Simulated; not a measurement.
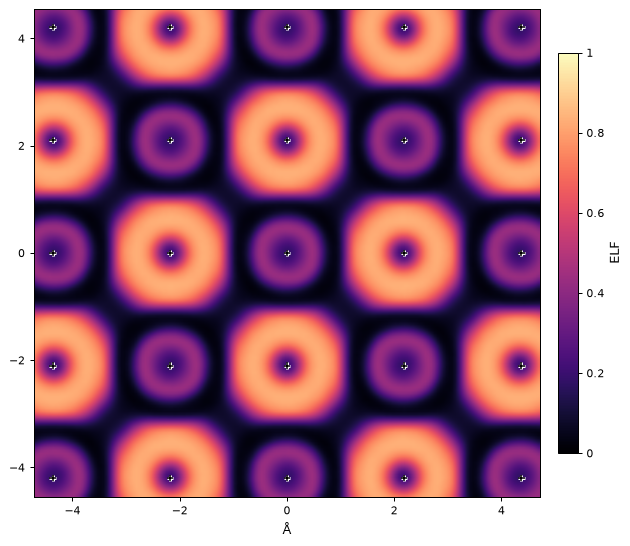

The ELF on a plane through atoms (crosses mark nuclei in the plane).

Theory: DFT, PBE, plane waves, PAW.

Candidates:
A. CdTe, a = 4.64 Å, b = 4.64 Å, c = 6.43 Å, α = 90.00°, β = 90.00°, γ = 90.00°. Space group I-4m2; started from the zincblende prototype, which need not be the ambient phase; changed on purpose from its base cell (uniaxial z strain -2.0%).
B. ZnS, a = 3.81 Å, b = 3.81 Å, c = 5.55 Å, α = 90.00°, β = 90.00°, γ = 90.00°. Space group I-4m2; started from the zincblende prototype, which need not be the ambient phase; changed on purpose from its base cell (uniaxial z strain +3.0%).
C. MgO, a = 2.97 Å, b = 2.97 Å, c = 4.37 Å, α = 90.00°, β = 90.00°, γ = 90.00°. Space group I4/mmm; started from the rocksalt prototype, which need not be the ambient phase; changed on purpose from its base cell (uniaxial z strain +4.0%).

> Which system is this?

Candidate C: MgO on the (11̄0) plane of the conventional cell, which holds Mg and O. Mg–O (2.10 Å): the ELF peaks at about 0.85 in the valence shell of O, 0.6 Å from its nucleus, and is about 0.35 at the midpoint (an ionic contact with no shared pair). Mg–O (2.19 Å): the ELF peaks at about 0.85 in the valence shell of O, 0.6 Å from its nucleus, and is about 0.30 at the midpoint (a largely ionic contact).

Timing: 3 timed runs behind this (PBE single point; inputs of 2 atoms) took 0.89 to 2 s of wall time each, on 2 threads of AMD EPYC 7R13 (Zen 3). Launch command of the longest: `dft run input.yaml --threads 2 --pin off --max-ram 29491MiB --backend cpu --events-out ev --progress --plain --runs-dir out`. The hosts were shared, and the program was a development build.
